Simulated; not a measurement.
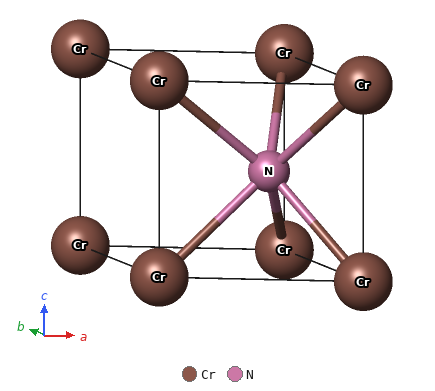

The figure gives a ball-and-stick picture of the atoms, viewed slightly off an axis. The parallelepiped is the conventional unit cell. Cell: a = 2.68 Å, b = 2.68 Å, c = 2.59 Å, α = 90.00°, β = 90.00°, γ = 120.00°.

Origin of the cell: a structure type filled with these elements by a generator (whether the compound takes this form wasn't checked). Earlier steps of the study may have refined or changed the cell and positions. It was run through an electronic-structure code as a DFT input.

Characterise what is shown.

Answer. Formula: CrN. The atoms follow space group P-6m2 (No. 187); the Bravais lattice is primitive hexagonal. The structure type is tungsten carbide (WC) type. Counting shared atoms by their share gives 1 Cr, 1 N, or 2 atoms. The neighbours of Cr are six N in a trigonal prismatic arrangement at about 2.0 Å. The coordination shell of N holds six Cr in a trigonal prismatic arrangement at about 2.0 Å. Some metal-metal contacts may not be counted. The bonds build a three-dimensional framework.

Theory: DFT PBEsol, scalar-relativistic, plane waves, PAW. Numerical settings: cutoff 420 eV, a 24×24×22 sampling of the Brillouin zone, Gaussian smearing of 0.1 eV, no spin polarisation (a spin-restricted run, not always the ground state).

Classify it as metallic or gapped, with the value.

Answer. No gap: in this calculation bands cross the Fermi level.

List the Bader charges.

Answer. Cr +1.26 e; N -1.26 e.

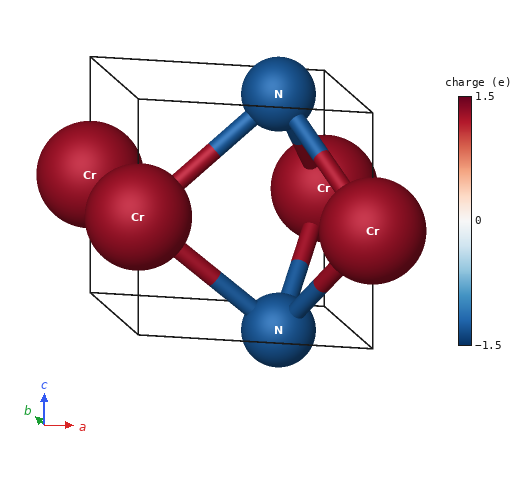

The atoms coloured by those charges. The run's cell of 2 atoms is drawn, so axes and origin can differ from the first picture.

Is this the optimised geometry for these settings?

Answer. No. All forces vanish to within 0.01 eV/Å. The pressure is -11.8 GPa, so the cell would contract.

Cost: the PBEsol single point behind this (2 atoms in its input) took 70 s on one thread of Intel Xeon Platinum 8259CL (Skylake/Cascade Lake), with a peak memory of 0.55 GiB. Launch command: `dft run input.yaml --threads 1 --pin off --max-ram 2560MiB --backend cpu --events-out ev --progress --plain --runs-dir out`. The host was shared with other jobs. The program was a development build.
